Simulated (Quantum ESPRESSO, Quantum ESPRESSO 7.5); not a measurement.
# black phosphorene, layer by layer

What does each added layer of black phosphorene bring in screening, and what does it do to the gap?

Method: plane-wave DFT, PBE, GBRV ultrasoft pseudopotentials (geometry by pw.x at PBE-D3(BJ), GBRV ultrasoft), in Quantum ESPRESSO 7.5.

### Step 1. Set-up

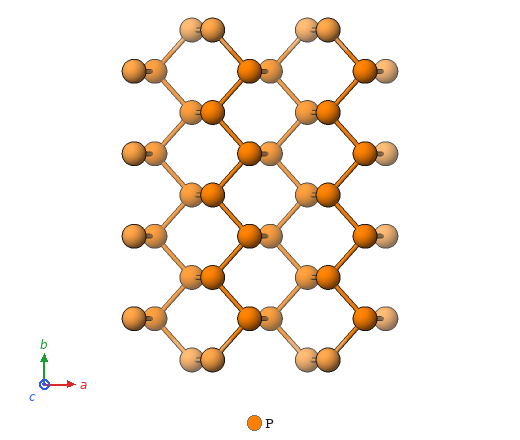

Start, viewed from above; phosphorus orange. 2×3×1 cells are drawn. Some periodic images of atoms are drawn too.

The cell holds 4 atoms: 4 P. Its edges and angles: a = 4.620 Å, b = 3.300 Å, c = 19.240 Å, α = 90.0°, β = 90.0°, γ = 90.0°. It derives from P. Vacuum lies along c.

### Step 2. Relaxing cell and ions, 1 layer

Cell and atoms are relaxed with a D3(BJ) correction; only the in-plane cell moves (cell_dofree = 2Dxy), and the cutoff is raised for the stress.

Contents of n1.relax.in:

```
&control
  prefix = 'n1.relax'
  outdir = './out'
  pseudo_dir = './pseudo'
  nstep = 50
  forc_conv_thr = 0.0004
  calculation = 'vc-relax'
  etot_conv_thr = 1e-06
/
&system
  ibrav = 0
  nat = 4
  ntyp = 1
  ecutwfc = 50
  ecutrho = 250
  vdw_corr = 'grimme-d3'
  dftd3_version = 4
  occupations = 'smearing'
  smearing = 'fd'
  degauss = 0.004
/
&electrons
  conv_thr = 1e-09
  mixing_beta = 0.4
  electron_maxstep = 120
  mixing_mode = 'plain'
/
&ions
/
&cell
  cell_dofree = '2Dxy'
  press_conv_thr = 0.3
/
ATOMIC_SPECIES
  P   30.9738  p_pbe_v1.5.uspp.F.UPF
CELL_PARAMETERS angstrom
  4.62000000000000 0.00000000000000 0.00000000000000
  0.00000000000000 3.30000000000000 0.00000000000000
  0.00000000000000 0.00000000000000 19.24000000000000
ATOMIC_POSITIONS crystal
  P   0.090000000000 0.000000000000 0.441787941788
  P   0.410000000000 0.500000000000 0.446985446985
  P   0.910000000000 0.000000000000 0.558212058212
  P   0.590000000000 0.500000000000 0.553014553015
K_POINTS automatic
  6 8 1 0 0 0
```

Started as:

```
OMP_NUM_THREADS=1 mpirun -n 4 pw.x -nk 2 -in n1.relax.in > n1.relax.out
```

The log of the run:

```text
Program PWSCF v.7.5 starts
[citation notice left out]

     Parallel version (MPI & OpenMP), running on       4 processor cores
     Number of MPI processes:                 4
     Threads/MPI process:                     1

     MPI processes distributed on     1 nodes
[...]
Current dimensions of program PWSCF are:
     Max number of different atomic species (ntypx) = 10
     Max number of k-points (npk) =  40000
     Max angular momentum in pseudopotentials (lmaxx) =  4
     Message from routine setup:
     using ibrav=0 with symmetry is DISCOURAGED, use correct ibrav instead

     K-points division:     npool     =       2
     R & G space division:  proc/nbgrp/npool/nimage =       2
     Subspace diagonalization in iterative solution of the eigenvalue problem:
     a serial algorithm will be used

     Parallelization info
     --------------------
     sticks:   dense  smooth     PW     G-vecs:    dense   smooth      PW
     Min         536     435    129                66004    47255    7617
     Max         537     436    130                66019    47262    7622
     Sum        1073     871    259               132023    94517   15239

     Using Slab Decomposition

     bravais-lattice index     =            0
     lattice parameter (alat)  =       8.7305  a.u.
     unit-cell volume          =    1979.5095 (a.u.)^3
     number of atoms/cell      =            4
     number of atomic types    =            1
     number of electrons       =        20.00
     number of Kohn-Sham states=           14
     kinetic-energy cutoff     =      50.0000  Ry
     charge density cutoff     =     250.0000  Ry
     scf convergence threshold =      1.0E-09
     mixing beta               =       0.4000
     number of iterations used =            8  plain     mixing
     energy convergence thresh.=      1.0E-06
     force convergence thresh. =      4.0E-04
     press convergence thresh. =      3.0E-01
     Exchange-correlation=  SLA  PW   PBX  PBC
                           (   1   4   3   4   0   0   0)
     nstep                     =           50

     celldm(1)=   8.730535  celldm(2)=   0.000000  celldm(3)=   0.000000
     celldm(4)=   0.000000  celldm(5)=   0.000000  celldm(6)=   0.000000

     crystal axes: (cart. coord. in units of alat)
               a(1) = (   1.000000   0.000000   0.000000 )
               a(2) = (   0.000000   0.714286   0.000000 )
               a(3) = (   0.000000   0.000000   4.164502 )

     reciprocal axes: (cart. coord. in units 2 pi/alat)
               b(1) = (  1.000000  0.000000  0.000000 )
               b(2) = (  0.000000  1.400000  0.000000 )
               b(3) = (  0.000000  0.000000  0.240125 )

     PseudoPot. # 1 for P  read from file:
     ./pseudo/p_pbe_v1.5.uspp.F.UPF
     Pseudo is Ultrasoft + core correction, Zval =  5.0
     Generated by new atomic code, or converted to UPF format
     Using radial grid of  903 points,  6 beta functions with:
                l(1) =   0
                l(2) =   0
                l(3) =   1
                l(4) =   1
                l(5) =   2
                l(6) =   2
     Q(r) pseudized with  8 coefficients,  rinner =    1.300   1.300   1.300
                                                       1.300   1.300

     atomic species   valence    mass     pseudopotential
     P                 5.00    30.97380     P ( 1.00)

      4 Sym. Ops., with inversion, found

   Cartesian axes

     site n.     atom                  positions (alat units)
         1        P      tau(   1) = (   0.0900000   0.0000000   1.8398268  )
         2        P      tau(   2) = (   0.4100000   0.3571429   1.8614719  )
         3        P      tau(   3) = (   0.9100000   0.0000000   2.3246753  )
         4        P      tau(   4) = (   0.5900000   0.3571429   2.3030303  )

     --------------------------------------------
     DFT-D3 Dispersion Correction (3-body terms):
     --------------------------------------------
       Reference C6 values for interpolation:

         atom   Coordination number   C6
         P          0.000           383.38
         P          0.995           361.25
         P          2.010           351.11
         P          2.986           303.38

       Values used:

         atom   Coordination number  R0_AB[au]  C6      C8
         P          3.642            3.309    303.38  16807.35
         P          3.672            3.309    303.38  16807.28
         P          3.642            3.309    303.38  16807.35
         P          3.672            3.309    303.38  16807.28

         Molecular C6 ( Ry / a.u.^6 ) =      4854.12

     number of k points=    20  Fermi-Dirac smearing, width (Ry)=  0.0040
                       cart. coord. in units 2pi/alat
        k(    1) = (   0.0000000   0.0000000   0.0000000), wk =   0.0416667
        k(    2) = (   0.0000000   0.1750000   0.0000000), wk =   0.0833333
        k(    3) = (   0.0000000   0.3500000   0.0000000), wk =   0.0833333
        k(    4) = (   0.0000000   0.5250000   0.0000000), wk =   0.0833333
        k(    5) = (   0.0000000  -0.7000000   0.0000000), wk =   0.0416667
        k(    6) = (   0.1666667   0.0000000   0.0000000), wk =   0.0833333
        k(    7) = (   0.1666667   0.1750000   0.0000000), wk =   0.1666667
        k(    8) = (   0.1666667   0.3500000   0.0000000), wk =   0.1666667
        k(    9) = (   0.1666667   0.5250000   0.0000000), wk =   0.1666667
        k(   10) = (   0.1666667  -0.7000000   0.0000000), wk =   0.0833333
[...]
k(   20) = (  -0.5000000  -0.7000000   0.0000000), wk =   0.0416667

     Dense  grid:   132023 G-vectors     FFT dimensions: (  45,  32, 192)

     Smooth grid:    94517 G-vectors     FFT dimensions: (  40,  30, 180)

     Estimated max dynamical RAM per process >     161.18 MB

     Estimated total dynamical RAM >     612.49 MB

     Initial potential from superposition of free atoms

     starting charge      19.9994, renormalised to      20.0000

     negative rho (up, down):  9.220E-05 0.000E+00
     Starting wfcs are   16 randomized atomic wfcs

     total cpu time spent up to now is        1.1 secs

     per-process dynamical memory:    62.6 Mb

     Self-consistent Calculation

     iteration #  1     ecut=    50.00 Ry     beta= 0.40
     Davidson diagonalization with overlap
     ethr =  1.00E-02,  avg # of iterations =  3.0

     Threshold (ethr) on eigenvalues was too large:
     Diagonalizing with lowered threshold

     Davidson diagonalization with overlap
     ethr =  3.11E-04,  avg # of iterations =  2.6

[...]
new trust radius        =       0.0647971829 bohr
     new conv_thr            =       0.0000000008 Ry

     new unit-cell volume =   1970.30276 a.u.^3 (   291.96875 Ang^3 )
     density =      0.70464 g/cm^3

CELL_PARAMETERS (angstrom)
   4.608861018   0.000000000   0.000000000
   0.000000000   3.292590234   0.000000000
   0.000000000   0.000000000  19.240000000

ATOMIC_POSITIONS (crystal)
P                0.0888141646       -0.0000000000        0.4447432171
P                0.4119969270        0.5000000000        0.4453221846
P                0.9111858354       -0.0000000000        0.5552567829
P                0.5880030730        0.5000000000        0.5546778154

[...]
NEW-OLD atomic charge density approx. for the potential
     New effective cutoffs (rho, wfc):  251.09   50.23

     negative rho (up, down):  1.793E-04 0.000E+00

     total cpu time spent up to now is       50.1 secs

     per-process dynamical memory:    69.1 Mb

     Self-consistent Calculation

     iteration #  1     ecut=    50.00 Ry     beta= 0.40
     Davidson diagonalization with overlap
     ethr =  1.00E-06,  avg # of iterations = 10.7

     negative rho (up, down):  1.511E-04 0.000E+00

     total cpu time spent up to now is       54.7 secs

     total energy              =     -62.13444947 Ry
     estimated scf accuracy    <       0.00067413 Ry

[...]
iteration #  8     ecut=    50.00 Ry     beta= 0.40
[...]
negative rho (up, down):  1.470E-04 0.000E+00

[...]
End of self-consistent calculation

[...]
the Fermi energy is    -1.4458 ev

!    total energy              =     -62.13461274 Ry
     estimated scf accuracy    <          1.6E-10 Ry
     smearing contrib. (-TS)   =      -0.00000185 Ry
     internal energy E=F+TS    =     -62.13461089 Ry

     The total energy is F=E-TS. E is the sum of the following terms:
     one-electron contribution =    -336.00108918 Ry
     hartree contribution      =     171.29836787 Ry
     xc contribution           =     -23.57858072 Ry
     ewald contribution        =     126.21626140 Ry
     DFT-D3 Dispersion         =      -0.06957027 Ry

     convergence has been achieved in   8 iterations

     negative rho (up, down):  1.470E-04 0.000E+00

     Forces acting on atoms (cartesian axes, Ry/au):

     atom    1 type  1   force =    -0.00203634    0.00000000    0.00899618
     atom    2 type  1   force =     0.00145526    0.00000000    0.00027165
     atom    3 type  1   force =     0.00203634    0.00000000   -0.00899618
     atom    4 type  1   force =    -0.00145526    0.00000000   -0.00027165

     Total force =     0.013211     Total SCF correction =     0.000006

     Computing stress (Cartesian axis) and pressure

     negative rho (up, down):  1.470E-04 0.000E+00
          total   stress  (Ry/bohr**3)                   (kbar)     P=       -3.56
  -0.00003197   0.00000000   0.00000121           -4.70        0.00        0.18
   0.00000000  -0.00002147   0.00000000            0.00       -3.16        0.00
   0.00000121   0.00000000  -0.00001907            0.18        0.00       -2.81

     Energy error            =      3.4E-03 Ry
     Gradient error          =      9.0E-03 Ry/Bohr
     Cell gradient error     =      4.7E+00 kbar

     number of scf cycles    =   3
     number of bfgs steps    =   2

     enthalpy           old  =     -62.1312364202 Ry
     enthalpy           new  =     -62.1346127364 Ry

     CASE: enthalpy          _new < enthalpy          _old

     new trust radius        =       0.0256875484 bohr
     new conv_thr            =       0.0000000002 Ry

     new unit-cell volume =   1965.57085 a.u.^3 (   291.26755 Ang^3 )
     density =      0.70634 g/cm^3

CELL_PARAMETERS (angstrom)
   4.602443829   0.000000000   0.000000000
   0.000000000   3.289262519   0.000000000
   0.000000000   0.000000000  19.240000000

ATOMIC_POSITIONS (crystal)
P                0.0883337795       -0.0000000000        0.4454402933
P                0.4124789338        0.5000000000        0.4451426193
P                0.9116662205       -0.0000000000        0.5545597067
P                0.5875210662        0.5000000000        0.5548573807

[...]
NEW-OLD atomic charge density approx. for the potential
     New effective cutoffs (rho, wfc):  251.69   50.36

     negative rho (up, down):  1.552E-04 0.000E+00

     total cpu time spent up to now is       73.9 secs

     per-process dynamical memory:    69.1 Mb

[...]
!    total energy              =     -62.13493330 Ry
[...]
Total force =     0.005554     Total SCF correction =     0.000007
[...]
number of bfgs steps    =   3
[...]
new trust radius        =       0.0082587353 bohr
[...]
!    total energy              =     -62.13501921 Ry
[...]
Total force =     0.004355     Total SCF correction =     0.000011
[...]
number of bfgs steps    =   4
[...]
WARNING: bfgs curvature condition failed, Theta= 0.974
     new trust radius        =       0.0090864138 bohr
[...]
!    total energy              =     -62.13509706 Ry
[...]
Total force =     0.003374     Total SCF correction =     0.000013
[...]
number of bfgs steps    =   5
[...]
new trust radius        =       0.0136329447 bohr
[...]
!    total energy              =     -62.13518907 Ry
[...]
Total force =     0.003123     Total SCF correction =     0.000004
[...]
number of bfgs steps    =   6
[...]
new trust radius        =       0.0204575971 bohr
[...]
!    total energy              =     -62.13529303 Ry
[...]
Total force =     0.004154     Total SCF correction =     0.000007
[...]
number of bfgs steps    =   7
[...]
new trust radius        =       0.0307064811 bohr
[...]
!    total energy              =     -62.13540170 Ry
[...]
Total force =     0.005936     Total SCF correction =     0.000010
[...]
number of bfgs steps    =   8
[...]
new trust radius        =       0.0461093763 bohr
[...]
!    total energy              =     -62.13558533 Ry
[...]
Total force =     0.006556     Total SCF correction =     0.000006
[...]
number of bfgs steps    =  10
[...]
new trust radius        =       0.0373745427 bohr
[...]
!    total energy              =     -62.13568754 Ry
[...]
Total force =     0.003762     Total SCF correction =     0.000009
[...]
number of bfgs steps    =  11
[...]
new trust radius        =       0.0362465466 bohr
[...]
Self-consistent Calculation

     iteration #  1     ecut=    50.00 Ry     beta= 0.40
     Davidson diagonalization with overlap
     ethr =  1.00E-06,  avg # of iterations =  4.6

     Threshold (ethr) on eigenvalues was too large:
     Diagonalizing with lowered threshold

     Davidson diagonalization with overlap
     ethr =  7.64E-08,  avg # of iterations =  5.4

     negative rho (up, down):  1.520E-04 0.000E+00

     total cpu time spent up to now is      257.8 secs

     total energy              =     -62.13577825 Ry
     estimated scf accuracy    <       0.00001463 Ry

[...]
iteration #  7     ecut=    50.00 Ry     beta= 0.40
[...]
negative rho (up, down):  1.517E-04 0.000E+00

[...]
total
[key lines of the parts left out:]
total energy              =     -62.13578107 Ry
the Fermi energy is    -1.3312 ev
convergence has been achieved in   6 iterations
```

Run time: 7 min. Hardware: 4 MPI ranks of Arm Neoverse V1, shared host; peak memory 0.79 GiB; 28 min of CPU time.

The steps of the relaxation:

| step | energy less that of the first step (eV) | largest force (eV/Å) | volume (Å³) |
| --- | --- | --- | --- |
| 1 | 0.0000 | 1.1107 | 293.33 |
| 2 | -0.0635 | 0.8005 | 292.85 |
| 3 | -0.1094 | 0.2372 | 291.97 |
| 4 | -0.1138 | 0.0963 | 291.27 |
| 5 | -0.1149 | 0.0654 | 290.84 |
| 6 | -0.1160 | 0.0501 | 290.39 |
| 7 | -0.1172 | 0.0547 | 289.72 |
| 8 | -0.1187 | 0.0575 | 288.76 |
| 9 | -0.1201 | 0.0920 | 287.38 |
| 10 | -0.1216 | 0.1259 | 285.41 |
| 11 | -0.1226 | 0.1157 | 284.12 |
| 12 | -0.1240 | 0.0684 | 282.90 |
| 13 | -0.1253 | 0.0319 | 282.05 |
| 14 | -0.1259 | 0.0541 | 282.15 |
| 15 | -0.1266 | 0.0760 | 282.43 |
| 16 | -0.1273 | 0.0700 | 282.55 |
| 17 | -0.1277 | 0.0366 | 282.27 |
| 18 | -0.1278 | 0.0073 | 281.90 |
| 19 | -0.1278 | 0.0025 | 281.78 |
| 20 | -0.1277 | 0.0025 | 281.78 |

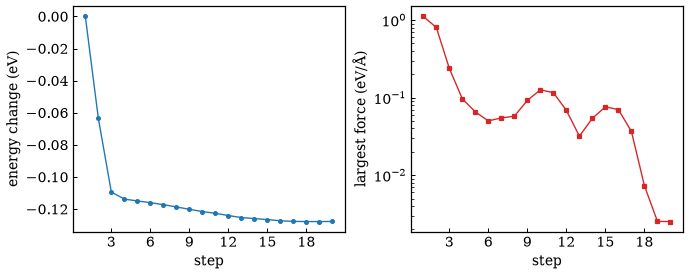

Energy and largest force along the relaxation.

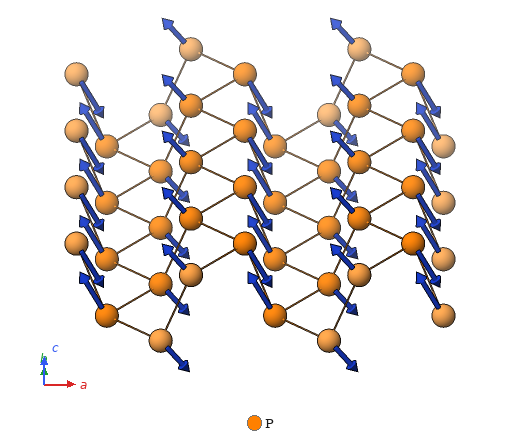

Displacements in the relaxation, exaggerated, measured against the changing cell; the longest in the cell stands for 0.07 Å. 2×3×1 cells are drawn. Some periodic images of atoms are drawn too.

| cell as run | before | after | change |
| --- | --- | --- | --- |
| a (Å) | 4.620 | 4.442 | -3.8 % |
| b (Å) | 3.300 | 3.297 | -0.1 % |

The atoms that moved most (Å, along periodic axes as changes of fractional coordinates times the final cell, across vacuum about the mean position):

| atom | dx | dy | dz | length |
| --- | --- | --- | --- | --- |
| P3 | 0.032 | 0.000 | -0.060 | 0.068 |
| P1 | -0.032 | 0.000 | 0.060 | 0.068 |
| P4 | -0.033 | 0.000 | 0.040 | 0.052 |
| P2 | 0.033 | 0.000 | -0.040 | 0.052 |

The relaxed structure:

```xyz
4
Lattice="4.4424 0.0000 0.0000 0.0000 3.2967 0.0000 0.0000 0.0000 19.2400" Properties=species:S:1:pos:R:3
P     0.3674    0.0000    8.5596
P     1.8545    1.6484    8.5596
P     4.0750    0.0000   10.6804
P     2.5879    1.6484   10.6804
```

 The last row is no step: it is a fresh SCF in the final cell with a new plane-wave basis, +0 meV from the row before.

This step gave:

```
free energy  : -845.4028 eV
Fermi energy : -1.295 eV
```

(Continued in part 2 of 7.)

[Logs are printed without paths, hosts, clocks, repeated set-up lines and the standing remarks that a program may print on its own settings, such as how far it seeks lower states.]

[Hosts, paths, dates, database ids (printed as entryN), source tags and the programs' standing remarks are cut or masked in the printed files.]

[Maps of the electrostatic potential energy from the unnamed code leave out the sawtooth potential of an applied field or a dipole correction, so their vacuum need not be flat; planar profiles and work functions include it.]
